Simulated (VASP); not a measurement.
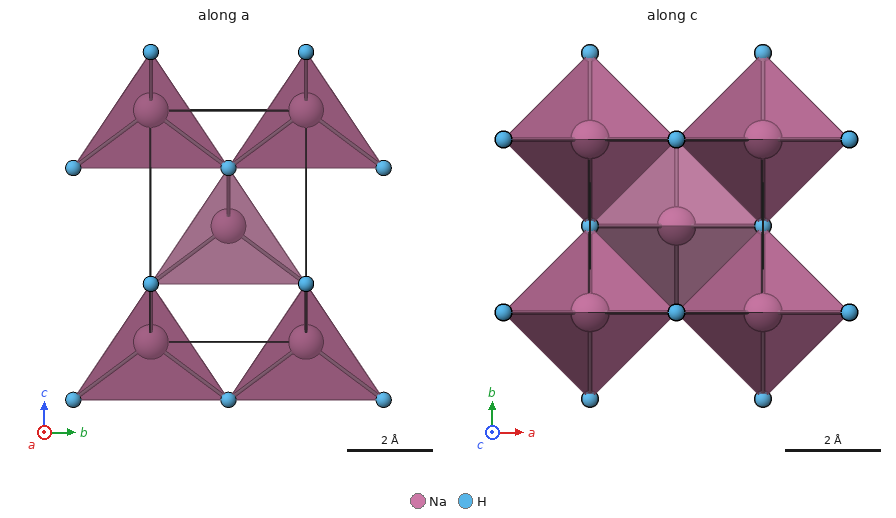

We look at a polyhedral model of the crystal along the a axis and along the c axis. Thin lines show the conventional unit cell, with boundary atoms drawn in all their periodic places. Some neighbours outside the box are added.

NaH, space group I-4m2 (No. 119), a = 3.67 Å, b = 3.67 Å, c = 5.49 Å, α = 90.00°, β = 90.00°, γ = 90.00°.

Calculation details: DFT, r2SCAN, plane waves, PAW in VASP 6.6.1; a basis cut at 520 eV, k-points about 0.26 Å⁻¹ apart, Gaussian smearing of 0.01 eV.

Question: What is the band gap, if any?

Answer: An insulator at this level, with a gap of 3.95 eV, indirect; the smallest direct gap is 4.66 eV.

Question: What pressure does the calculation give for this cell?

Answer: The computed pressure is -1.1 GPa (stretched: it would shrink).

Starting structure: a structure type filled with these elements by a generator (whether the compound takes this form wasn't checked). The cell was then strained or its atoms displaced on purpose. It was run through VASP as a DFT input.

Timing: the r2SCAN single point behind this (2 atoms in its input) took 45 s (wall time) on one MPI rank of Intel Xeon 6975P-C. Launch command: `mpirun -np 1 vasp_std`. The host was shared with other jobs.
